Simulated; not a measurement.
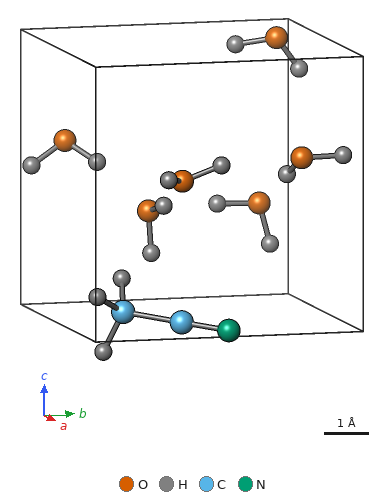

Starting frame of a dynamics run of a periodic cell with 6 H2O + 1 CH3CN at 0.928 g/cm³. Style: ball-and-stick. Shown: the simulation cell, slightly off an axis.

The calculation used DFT PBEsol, scalar-relativistic, plane waves, PAW.

Input file:
```yaml
crystal:
  lattice:
    - [6.439277, 0.0, 0.0]
    - [0.0, 6.439277, 0.0]
    - [0.0, 0.0, 6.439277]
  atoms:
    - { symbol: O, position: [0.15898698, 0.90669968, -0.04659992] }
    - { symbol: H, position: [0.13189503, 0.99881349, -0.16659279] }
    - { symbol: H, position: [0.09022695, 0.77250921, -0.07496012] }
    - { symbol: O, position: [0.31048297, 0.38515454, 0.36425326] }
    - { symbol: H, position: [0.46310739, 0.3992267, 0.40328738] }
    - { symbol: H, position: [0.30274704, 0.3976462, 0.20962843] }
    - { symbol: O, position: [0.69537474, 0.40484397, 0.52418137] }
    - { symbol: H, position: [0.72070856, 0.54341874, 0.57991461] }
    - { symbol: H, position: [0.82183793, 0.31813148, 0.54839609] }
    - { symbol: O, position: [0.56224376, 0.88796451, 0.57260135] }
    - { symbol: H, position: [0.57896056, 1.03809877, 0.57870896] }
    - { symbol: H, position: [0.42957993, 0.86953638, 0.49539434] }
    - { symbol: O, position: [0.19174503, 0.83256369, 0.35951057] }
    - { symbol: H, position: [0.18933071, 0.87363532, 0.20943603] }
    - { symbol: H, position: [0.17541917, 0.68032998, 0.36055749] }
    - { symbol: O, position: [0.03917394, 0.14891392, 0.59201783] }
    - { symbol: H, position: [0.14580194, 0.23928168, 0.52519883] }
    - { symbol: H, position: [0.05541479, 0.01910548, 0.50884863] }
    - { symbol: C, position: [0.7564361, 0.16579708, 0.06645749] }
    - { symbol: C, position: [0.88076041, 0.34988844, 0.03855304] }
    - { symbol: "N", position: [0.98231757, 0.49749, 0.01704658] }
    - { symbol: H, position: [0.7007239, 0.10719363, -0.0841201] }
    - { symbol: H, position: [0.85211944, 0.04288668, 0.13803693] }
    - { symbol: H, position: [0.62278976, 0.19769692, 0.16850311] }
basis:
  ecutwfc: 420.0
kpoints:
  mp_grid: { grid: [1, 1, 1] }
hamiltonian:
  xc: pbesol
scf:
  occupations: { method: fermi_dirac, width: 0.02 }
  lower_state_search: "off"
md:
  timestep: 0.75
  n_steps: 300
  ensemble: nvt_langevin
  temperature: 500.0
  initial_velocities: maxwell_boltzmann
  seed: 691810
  friction: 0.02
```

Run as
```bash
dft run input.yaml --threads 1 --pin off --max-ram 3072MiB --backend cpu --events-out ev --progress --plain --runs-dir out
```

> Predict how the run goes.

Over the second half the temperature averages 467 K (spread ±49 K). The potential energy still changes at the end, so equilibrium isn't shown. The potential energy in the second half lies on average 54.9 meV per atom above the first frame. Root-mean-square distances from the starting positions over the second half, with the common drift of all atoms taken out: H 0.92 Å, N 0.78 Å, O 0.67 Å, C 0.33 Å. The heavy atoms stay within a fraction of a molecule's size of their starting places; so short a run doesn't tell a liquid from a solid.

Along the run (each row but the first and the last is the mean over the interval that it begins):

```csv
time (fs),potential energy (meV/atom),T (K)
0.0,0.0,479
37.5,45.5,434
75.0,57.2,479
112.5,48.4,470
150.0,56.6,460
187.5,59.7,470
225.0,58.4,552
```

The paths of the atoms:

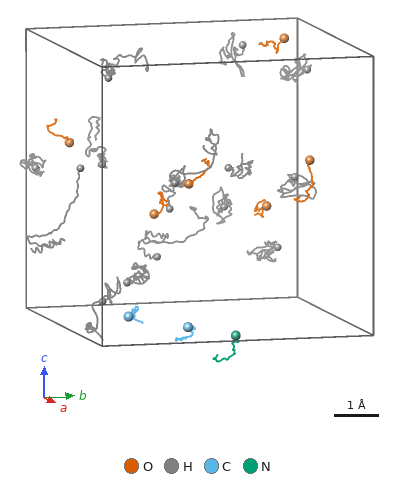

Limits of the set-up: the periodic images lie only 6.4 Å apart, so the values are limited by the cell's size.

Cost: 7.9 min on 1 thread of Arm Neoverse V1, on a shared host, peak memory 0.33 GiB.
